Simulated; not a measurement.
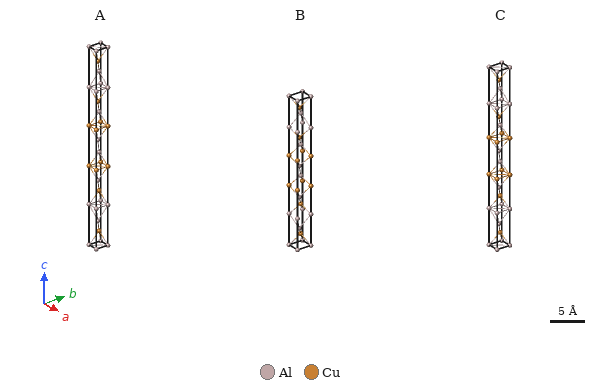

3 geometries from one relaxation of solid Al3Cu2 (built on the tetradymite_166 type) (coarse preliminary run), in shuffled order. A ball-and-stick model of the conventional cell (3 times the calculation's cell), seen slightly off an axis. Lengths and directions refer to the drawn axes.

Case: tetradymite type (R-3m, No. 166).

Method: DFT PBE, scalar-relativistic, plane waves, PAW. Set-up: plane-wave cutoff 420 eV; k-point mesh 6 × 6 × 6; occupations gaussian; smearing width 0.1 eV; no spin polarisation; cell and atoms relaxed; force threshold 0.04 eV/Å; at most 70 steps.

Q: Put them in the order of the run, from the start to the converged end.

A: B, C, A. They are steps 0, 4, 13, at +2.104 eV per cell of the calculation, +0.797 eV per cell of the calculation relative to the last. The largest moves relative to the cell, 0.16 Å, are those of Al atoms. Largest moves by element: Al 0.16 Å, Cu 0.05 Å. The volume changes by −1.2 %, with a = b 3.313 → 2.854 Å (−13.9 %), c 23.036 → 30.662 Å (+33.1 %). Among the contacts that change: Al–Al 3.313 → 2.854 Å, Cu–Cu 3.313 → 2.854 Å, Al–Cu 2.322 → 2.561 Å, Al–Cu 2.453 → 2.586 Å. Among the angles between lasting bonds that change: Al–Cu–Al 91.0° → 67.7°, Cu–Al–Cu 91.0° → 67.7°, Al–Cu–Al 91.9° → 112.7°. The space group stays R-3m (No. 166). After 11 accepted moves (13 points after the start) the energy has fallen by 2.104 eV per cell of the calculation. The largest force component goes from 1.1 to 0.027 eV/Å. Pressure: 14.76 GPa at the start and 0.18 GPa at the end. The SCF was repeated twice at an unchanged geometry on a basis and grid sized afresh for the cell, which shifted the energy by 0.211 eV per cell of the calculation at most. Cost: 58 s on 1 thread of Intel(R) Xeon(R) Platinum 8375C CPU @ 2.90GHz (Ice Lake) (shared host), peak memory 0.43 GiB.
